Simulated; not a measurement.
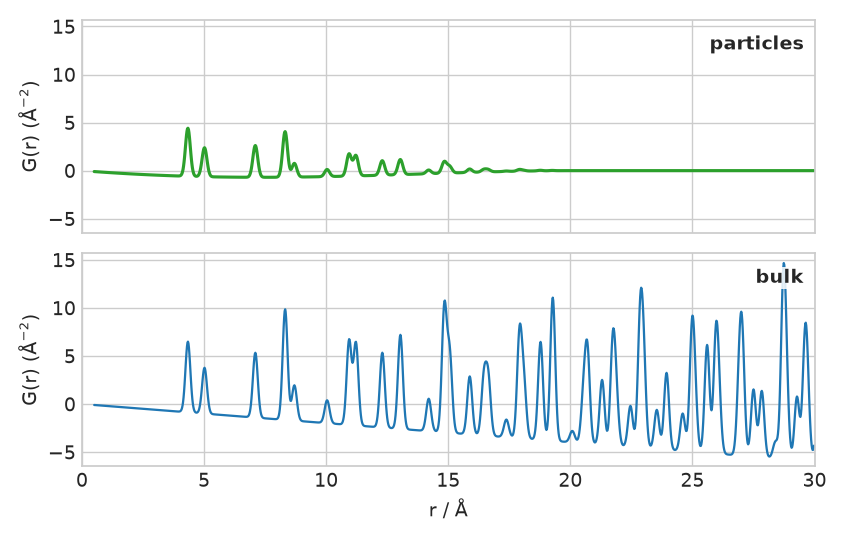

Simulated X-ray pair distribution function, G(r) = R(r)/r − 4πρ₀r, summed over the atomic distances of the structure with each pair weighted by the product of the atomic numbers (X-ray weights at Q = 0); every distance is a Gaussian of σ = 0.10 Å, for spherical particles of Ba with the bulk structure: the bulk G(r) is multiplied by the envelope of a sphere of diameter D, 1 − 3r/2D + r³/2D³, with no surface relaxation. The number density is 0.0158 atoms per Å³. Structure used: the input geometry of an electronic-structure calculation (not necessarily at equilibrium).

How large are the particles?

Answer. About 20 Å (2.0 nm): the signal is half of the bulk amplitude at r ≈ 6.9 Å and vanishes at r = D, fading from view somewhat earlier.

Roughly how many atoms does one particle hold?

Answer. About 66 (number density 0.0158 Å⁻³ times πD³/6).

Cost: a run of the PBE single point behind this took 5.3 s (wall time) on 2 threads (processor not recorded). The program was a development build.
